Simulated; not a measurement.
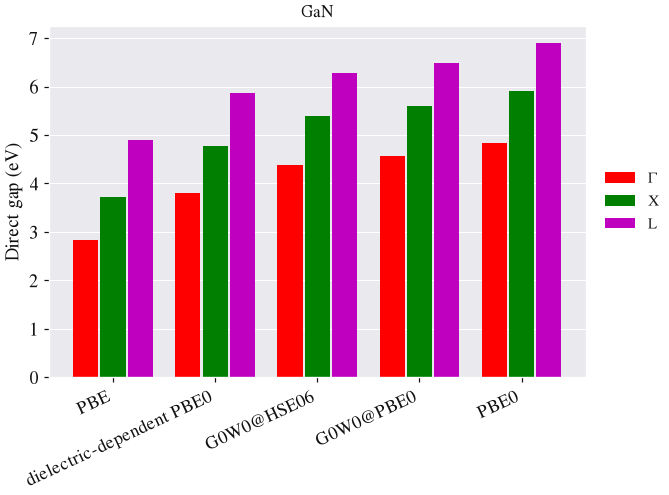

Direct gap at each named k point, by several methods on one cell of rocksalt GaN, space group Fm-3m, 2 atoms in the primitive cell, relaxed with r2SCAN; cubic a = 4.217 Å. All runs are without spin-orbit coupling and carry no moments. The cell is at 8 GPa in PBE. The smallest gap is indirect or lies off these points.

> How do the methods rank at Γ?

From low to high: PBE 2.83, dielectric-dependent PBE0 3.80, G0W0@HSE06 4.39, G0W0@PBE0 4.56, PBE0 4.84 eV.

```csv
method,program,Γ (eV),X (eV),L (eV)
PBE,unnamed code,2.83,3.71,4.90
dielectric-dependent PBE0,unnamed code,3.80,4.77,5.87
G0W0@HSE06,unnamed code,4.39,5.40,6.29
G0W0@PBE0,unnamed code,4.56,5.59,6.48
PBE0,unnamed code,4.84,5.91,6.90
```

Settings. PBE: built-in PAW set, 10×10×10 k mesh, 420 eV cutoff, Fermi-Dirac smearing of 0.02 eV. dielectric-dependent PBE0: built-in PAW set, 8×8×8 k mesh, 420 eV cutoff, fixed occupations. G0W0@HSE06: HSE06, built-in PAW set, 6×6×6 k mesh, 420 eV cutoff, fixed occupations, G0W0 with empty bands 102, screening cutoff 180 eV and frequency treatment contour deformation. G0W0@PBE0: PBE0, built-in PAW set, 6×6×6 k mesh, 420 eV cutoff, fixed occupations, G0W0 with empty bands 102, screening cutoff 180 eV and frequency treatment contour deformation. PBE0: built-in PAW set, 8×8×8 k mesh, 420 eV cutoff, fixed occupations.

These are five of the 12 methods that were run on this cell. The usual form of GaN is wurtzite. dielectric-dependent PBE0, G0W0@HSE06, G0W0@PBE0 and PBE0: the PAW data sets were made with another functional. dielectric-dependent PBE0 and PBE0: the k mesh is thin for exact exchange. G0W0@HSE06 and G0W0@PBE0: the k mesh is coarse, so the values aren't converged, least of all with exact exchange. G0W0@HSE06 and G0W0@PBE0: the filled d shell of Ga makes GW gaps converge slowly, so they lie under their value at the basis limit. LDA, GGA and most meta-GGA functionals understate gaps. Over all k points computed the smallest gap is 0.63 eV in PBE, 1.59 eV in dielectric-dependent PBE0, 2.05 eV in G0W0@HSE06, 2.20 eV in G0W0@PBE0 and 2.61 eV in PBE0. The GW values are at finite bands, cutoffs and mesh, short of the basis limit.

Cost: 5 timed runs behind this (inputs of 2 atoms) needed 1.1 s to 2.1 min of wall time each (median 83 s), on 2 threads of AMD EPYC 7R13 (Zen 3), where recorded, plus one NVIDIA H100 GPU for 2 of the runs. Among them: PBE single point, 1.1 s on 2 threads; PBE0 single point, 83 s on 2 threads. This isn't a like-for-like benchmark. Some hosts were shared, so the times are rough. The program was a development build.
